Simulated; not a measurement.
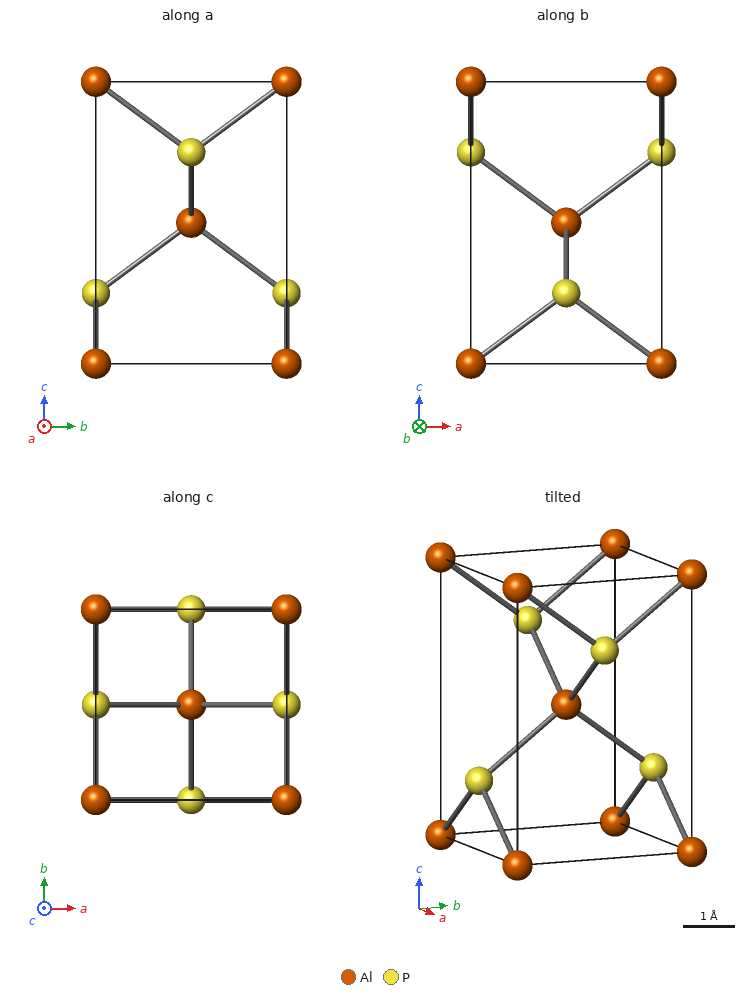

The image is a ball-and-stick drawing of a crystal, viewed along the a axis, along the b axis, along the c axis and slightly off an axis. Atoms at the boundary of the conventional unit cell (the box) are drawn once for each face, edge or corner they touch.

Lattice parameters: a = 3.786 Å, b = 3.786 Å, c = 5.599 Å, α = 90.00°, β = 90.00°, γ = 90.00°. Put a along x and b in the xy plane.

**Put the structure into a POSCAR file.**

```
Al P
1.0
     3.786    0.000    0.000
     0.000    3.786    0.000
     0.000    0.000    5.599
Al P
2 2
Direct
  0.0000 0.0000 0.0000
  0.5000 0.5000 0.5000
  0.5000 0.0000 0.2500
  0.0000 0.5000 0.7500
```

The structure was taken from a structure type filled with these elements by a generator (whether the compound takes this form wasn't checked). The cell was then strained or its atoms displaced on purpose. The program was used for an electronic-structure calculation on it.

Run time: the PBE single point behind this (2 atoms in its input) took 1.1 s of wall time on 4 threads (processor not recorded). Launch command: `dft run input.yaml --threads 4 --pin off --max-ram 3686MiB --backend cpu --events-out ev --progress --plain --runs-dir out`. The program was a development build.
